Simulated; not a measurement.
Input

```
crystal:
  lattice:
    - [3.637066, 0.0, 0.0]
    - [-1.818533, 3.149792, 0.0]
    - [0.0, 0.0, 18.0]
  atoms:
    - { symbol: Ga, position: [0.33333333, 0.66666667, 0.5] }
    - { symbol: P, position: [0.66666667, 0.33333333, 0.52630956] }
  periodic: [true, true, false]
basis:
  ecutwfc: 420
kpoints:
  mp_grid: { grid: [12, 12, 1] }
hamiltonian:
  xc: pbesol
scf:
  occupations: { method: gaussian, width: 0.02 }
output:
  forces: true
  stress: true
  eigenvalues: true
  write_density: true
  write_potential: true
  elf: true
  volumetric_format: npy
relax:
  adjacent_minimum: "off"
  f_tol: 0.005
  max_steps: 80
  cell: { stress_2d_tol: 0.02 }
```

Command:

```sh
dft run input.yaml --threads 4 --pin off --max-ram 11264MiB --backend cpu --events-out ev --progress --plain --runs-dir out
```

The fields are those of the run's last geometry, not of the input's.

Level of theory: DFT PBEsol, scalar-relativistic, plane waves, PAW.

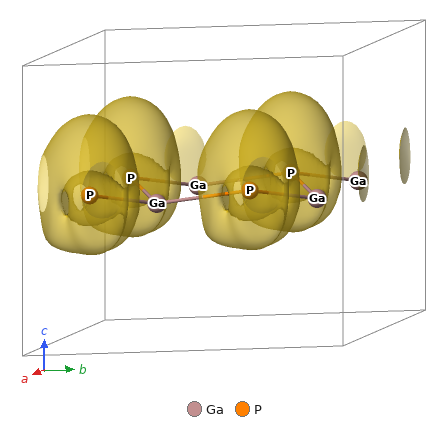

GaP (slab). Isosurface of the ELF at 0.7 (yellow), seen slightly off an axis. Only the valence region is drawn (cores and ρ < 0.01 e/Å³ removed). Sticks mark near contacts.

Where are the electrons localised?

Answer. At this value the surface marks out one region on P in which the atom's valence shell and bonds are merged, counted in one cell of 2 atoms. Counts are for one cell; the picture repeats the cell along the surface. Profiles from the grid: Ga–P (2.26 Å): the ELF peaks at about 0.90 in the valence shell of P, 0.9 Å from its nucleus, and is about 0.75 at the midpoint.

Does the calculation give a band gap?

Answer. It is gapped, with a Kohn–Sham gap of 1.8 eV at the computed k-points, an upper bound to the gap of this method.

A run of the PBEsol cell relaxation behind this (2 atoms in its input) needed 27 s of wall time on 4 threads of Arm Neoverse V1, with a peak memory of 0.59 GiB. The host was shared, so the time is rough. The program was a development build.
